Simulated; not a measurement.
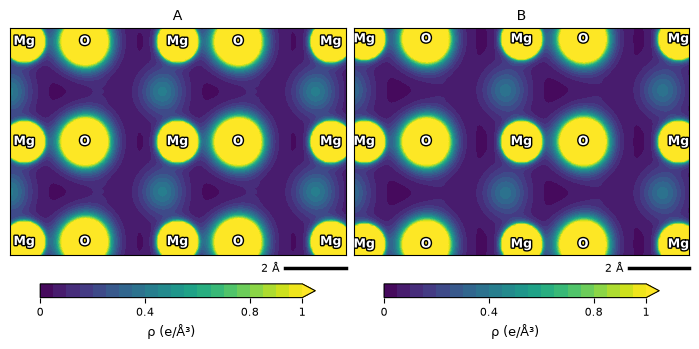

MgO. The valence pseudo-density of two cells that differ in size, on the (11̄0) plane of each (indices in the axes of the calculation cell), at one length scale and on one colour scale; one has 11.8 and the other 12.7 Å³ an atom.

Theory: DFT, HSE06, plane waves, PAW.

The density is the valence pseudo-density of a PAW calculation; it isn't the true density close to the nuclei.

The larger cell:

```yaml
crystal:
  lattice:
    - [3.37042, 0.00000, 0.00000]
    - [-1.68521, 2.91887, 0.00000]
    - [0.00000, 0.00000, 5.16023]
  atoms:
    - { symbol: Mg, position: [0.33333, 0.66667, 0.99109] }
    - { symbol: Mg, position: [0.66667, 0.33333, 0.49109] }
    - { symbol: O, position: [0.33333, 0.66667, 0.38391] }
    - { symbol: O, position: [0.66667, 0.33333, 0.88391] }
```

The smaller cell: a = 3.288 Å, b = 3.288 Å, c = 5.034 Å, α = 90.00°, β = 90.00°, γ = 120.00°.

> Which is the denser cell? Describe the effect of the change.

Panel A is the smaller cell, by 7 % in volume. From the larger cell to the smaller, one Mg–O contact goes from 2.03 to 1.99 Å, and the density at its midpoint from 0.41 to 0.44 e/Å³; the pressure goes from −8 to 0.0 GPa; the Kohn–Sham gap goes from 4.7 eV to 5.2 eV.

Of two timed runs behind this (HSE06 single point; inputs of 4 atoms), the shorter took 62 s of wall time and the longer 71 s, on 2 threads of Arm Neoverse N1. Launch command: `dft run input.yaml --threads 2 --pin off --max-ram 2211MiB --backend cpu --events-out ev --progress --plain --runs-dir out`. The hosts were shared, so the times are rough. The program was a development build.
